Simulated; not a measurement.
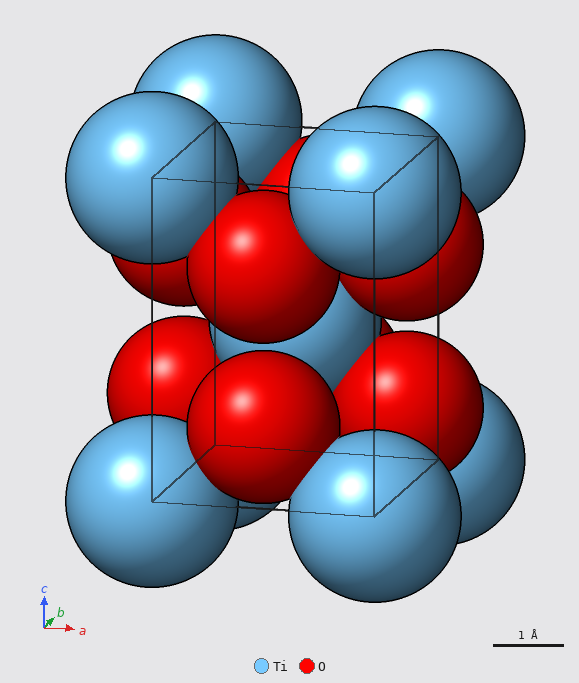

View slightly off an axis, drawn as a space-filling model. The frame is the conventional unit cell; atoms at its boundary are shown with their periodic copies.

TiO2, space group Immm (No. 71), a = 3.322 Å, b = 3.457 Å, c = 4.794 Å, α = 90.00°, β = 90.00°, γ = 90.00°. The initial geometry was a structure type filled with these elements by a generator (whether the compound takes this form wasn't checked). The cell was then strained or its atoms displaced on purpose. The program was used for an electronic-structure calculation on it.

This one geometry was computed with an electronic-structure code (DFT, plane waves, PAW) at three levels of theory: PBE, r2SCAN and HSE06. It was relaxed with r2SCAN and then strained.

### Which level gives the highest pressure at this volume, and what does that say about its equilibrium volume?

Highest: PBE (6.1 GPa), which points to the largest equilibrium volume. Lowest, with the smallest volume: HSE06 (-3.7 GPa). Levels within 0.5 GPa of each other can't be told apart.

### How does the band gap change with the level of theory?

PBE: a gap of 1.15 eV, indirect; r2SCAN: a gap of 1.51 eV, indirect; HSE06: a gap of 2.63 eV, indirect.

### Collect the results in a table.

| level | cutoff (eV) | k-mesh of the run's cell | gap (eV) | pressure (GPa) |
| --- | --- | --- | --- | --- |
| PBE | 420 | 10×10×10 | 1.15 | 6.1 |
| r2SCAN | 500 | 10×10×10 | 1.51 | 0.2 |
| HSE06 | 420 | 6×6×6 | 2.63 | -3.7 |

Gaps are taken on the k-mesh, the band path or extra points of each run.

Wall-clock times with 3 atoms in the input: PBE single point, 12 s; r2SCAN single point, 24 s; HSE06 single point, 3.8 min. They ran on 2 threads (processor not recorded). Launch command: `dft run input.yaml --threads 2 --pin off --max-ram 2211MiB --backend cpu --events-out ev --progress --plain --runs-dir out`. This isn't a like-for-like benchmark. The program was a development build.
